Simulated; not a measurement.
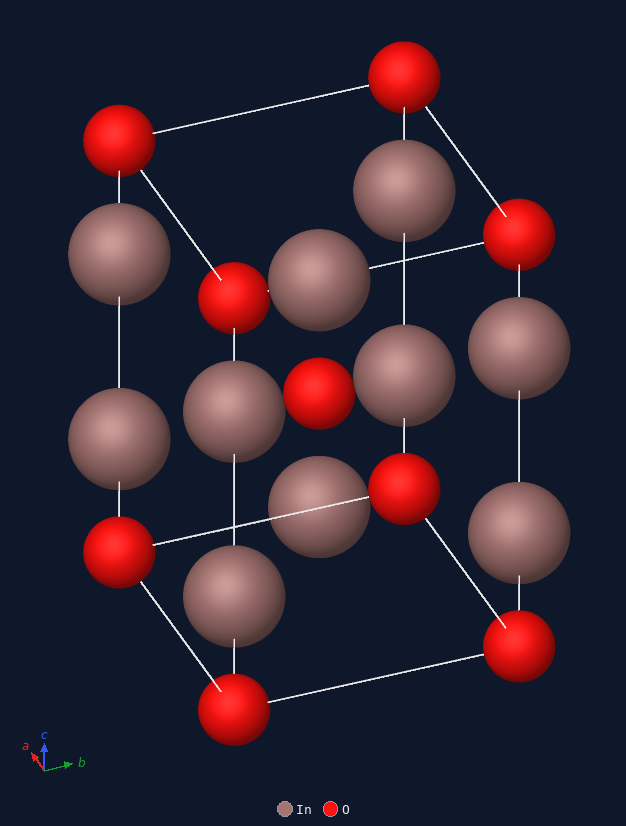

A spheres-only picture of a crystal structure, seen from a general direction. The conventional unit cell is drawn as a box.

It has the composition In2O. It is body-centred tetragonal, space group I4/mmm (No. 139). There are 6 atoms in the cell: 4 In, 2 O. Each In atom has one O around it. The O atoms are each bonded to two In in a linear arrangement.

Its origin is a textbook structure type filled with these elements (whether it is the usual form wasn't checked). The geometry was optimised with DFT PBE, scalar-relativistic, plane waves, PAW.

Run time: the PBE cell relaxation behind this took 61 s of wall time on one thread of Intel Xeon Platinum 8259CL (Skylake/Cascade Lake). Shared host; development build.
